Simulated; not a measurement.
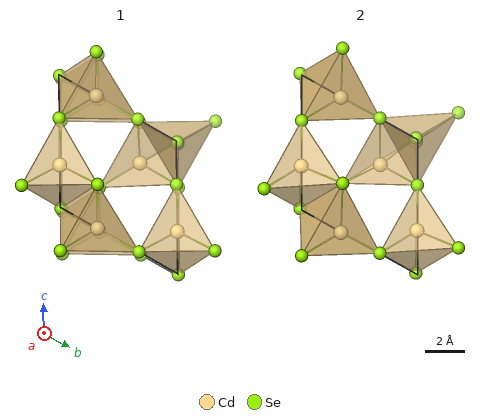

Two geometries of solid CdSe (a generated structure, set up in P1) (coarse preliminary run), drawn at one scale. One is the start of a relaxation, the other its converged end. Style: polyhedral. Shown: the cell of the calculation, along the a axis.

Method: DFT PBE, scalar-relativistic, plane waves, PAW. Set-up: plane-wave cutoff 420 eV; k-point mesh 2 × 2 × 2; occupations gaussian; smearing width 0.1 eV; no spin polarisation; cell and atoms relaxed; force threshold 0.025 eV/Å; at most 60 steps.

> Which geometry has the lower energy?

Structure 1 is the relaxed one. The energy falls by 1.165 eV per cell of the calculation in 4 accepted moves (5 points after the start). The largest force component goes from 2.3 to 0.0071 eV/Å. Pressure: 0.76 GPa at the start and 0.00 GPa at the end. The SCF was repeated once at an unchanged geometry on a basis and grid sized afresh for the cell, which shifted the energy by 0.8 meV per cell of the calculation at most. The atom that moves furthest relative to the cell is a Se atom (0.24 Å along [−2 −2 −3]). By element the largest moves are Se 0.24 Å, Cd 0.17 Å. The volume changes by −1.6 %, with a 7.377 → 7.321 Å (−0.8 %), b 7.163 → 7.323 Å (+2.2 %), c 7.501 → 7.322 Å (−2.4 %), α 108.7° → 109.6°, β 111.7° → 109.5°, γ 107.4° → 109.3°. Near-neighbour distances that change, for instance: Cd–Se 2.304 → 2.593 Å, Cd–Se 3.007 → 2.734 Å, Cd–Se 2.984 → 2.730 Å, Cd–Se 2.355 → 2.593 Å. Among the angles between lasting bonds that change: Cd–Se–Cd 98.9° → 88.2°, Cd–Se–Cd 78.8° → 88.1°, Se–Cd–Se 100.0° → 91.7°. The space group, which depends on the tolerance, stays P1 (No. 1). The run took 73 s on 1 thread of Arm Neoverse V2 (shared host), peak memory 0.6 GiB.
